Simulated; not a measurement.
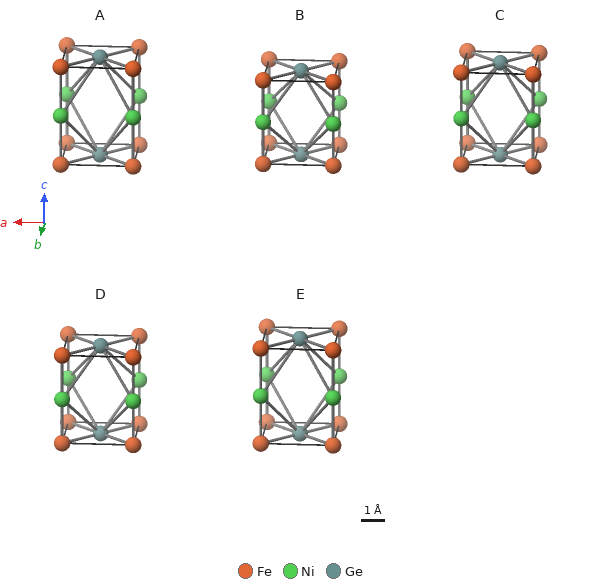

5 geometries from one relaxation of a crystal of FeNiGe (a generated structure, set up in P4/mmm) (coarse preliminary run), in shuffled order. The picture is a ball-and-stick view of the cell of the calculation, seen from a free direction.

Computed with DFT PBE, scalar-relativistic, plane waves, PAW. (plane-wave cutoff 420 eV; k-point mesh 6 × 6 × 4; occupations gaussian; smearing width 0.1 eV; collinear spin; cell and atoms relaxed; force threshold 0.04 eV/Å; at most 70 steps)

Question: Put them in the order of the run, from the start to the converged end.

Answer: B, D, C, E, A. They are steps 0, 1, 2, 3, 8, at +470 meV per atom, +202 meV per atom, +62.0 meV per atom, +22.2 meV per atom relative to the last. The energy falls by 470 meV per atom in 6 accepted moves (8 points after the start). All forces vanish by symmetry, so only the cell relaxes. The pressure goes from 37.57 to 0.01 GPa. At 2 points the geometry stayed and the basis and grid were re-selected for the new cell (energy shift of 17.4 meV per atom at most each time). The atoms keep their places relative to the cell (all moves are under 0.005 Å). Cell: a = b 3.170 → 3.271 Å (+3.2 %), c 3.944 → 4.601 Å (+16.7 %). Volume +24.2 %. Some distances before and after: Fe–Ni 1.972 → 2.301 Å, Ge–Ni 2.986 → 3.262 Å, Fe–Ge 2.242 → 2.313 Å. The space group stays P4/mmm (No. 123). The run took 59 s on 1 thread of Arm Neoverse V1, on a shared host, peak memory 0.4 GiB.

Limits of the set-up: the k-point mesh is coarse for a cell with partly filled bands.
